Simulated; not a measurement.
Consider PbSe.

Input file:

```
crystal:
  lattice:
    - [12.2677817526, 0.0, 0.0]
    - [0.0, 4.3368535261, 0.0]
    - [0.0, 0.0, 4.3373053628]
  atoms:
    - { symbol: Pb, position: [0.1250115216, 0.25, 0.2495822232] }
    - { symbol: Pb, position: [0.3749884784, 0.75, 0.7495822232] }
    - { symbol: Pb, position: [0.6250115216, 0.25, 0.2504177768] }
    - { symbol: Pb, position: [0.8749884784, 0.75, 0.7504177768] }
    - { symbol: Se, position: [0.3749985352, 0.25, 0.2497303365] }
    - { symbol: Se, position: [0.1250014648, 0.75, 0.7497303365] }
    - { symbol: Se, position: [0.8749985352, 0.25, 0.2502696635] }
    - { symbol: Se, position: [0.6250014648, 0.75, 0.7502696635] }
basis:
  ecutwfc: 500
kpoints:
  mp_grid: { grid: [4, 8, 8] }
  band_path:
    path:
      - [0.0, 0.0, 0.0]
      - [0.5, 0.0, 0.0]
      - [0.5, 0.5, 0.0]
      - [0.0, 0.5, 0.0]
      - [0.0, 0.0, 0.5]
      - [0.5, 0.0, 0.5]
      - [0.5, 0.5, 0.5]
      - [0.0, 0.5, 0.5]
    npoints: 1
hamiltonian:
  xc: r2scan
scf:
  occupations: { method: gaussian, width: 0.02 }
  n_extra_bands: 7
output:
  forces: true
  stress: true
  eigenvalues: true
  write_density: true
  write_potential: true
  elf: true
  volumetric_format: npy
```

Launched as:

```sh
dft run input.yaml --threads 4 --pin off --max-ram 10240MiB --backend cpu --events-out ev --progress --plain --runs-dir out
```

Space group Fm-3m (the run itself found Pnma); a generated structure, not necessarily the stable one.

Method: DFT r2SCAN, scalar-relativistic, plane waves, PAW.

### Predict the valence pseudo-density and electron localisation function between the atoms.

Pb–Se (3.07 Å): the density is about 0.21 e/Å³ at the midpoint; the ELF is about 0.30 at the midpoint.

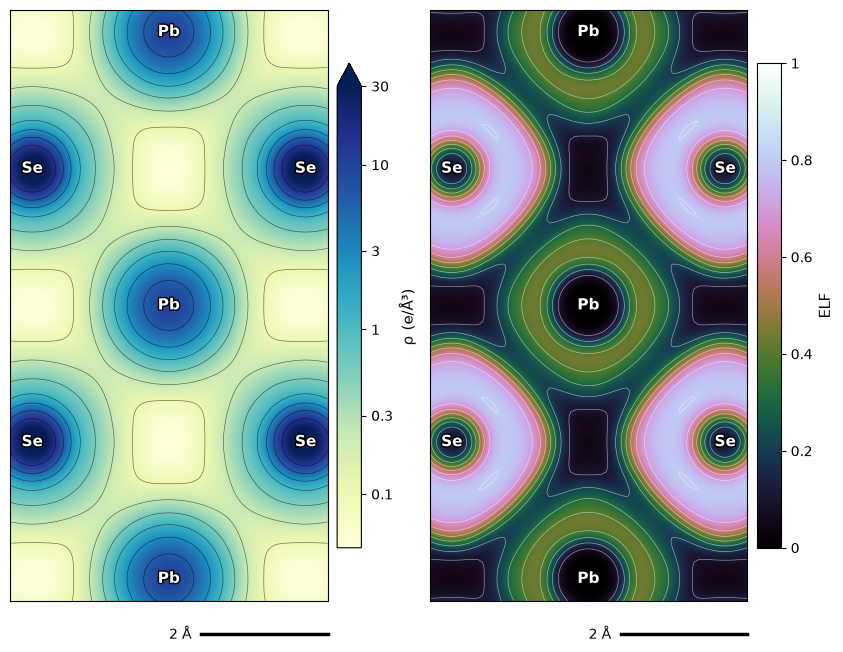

Computed valence pseudo-density and electron localisation function on the (100) plane of the calculation cell, in this order. 

Core electrons are frozen (PAW), and the valence fields are smoothed inside the atomic spheres.

Cost: the run behind this (8 atoms in its input) took 25 s (wall time) on 4 threads of AMD EPYC 9R14 (Zen 4), with a peak memory of 1.8 GiB. The host was shared, so the time is rough. The program was a development build.
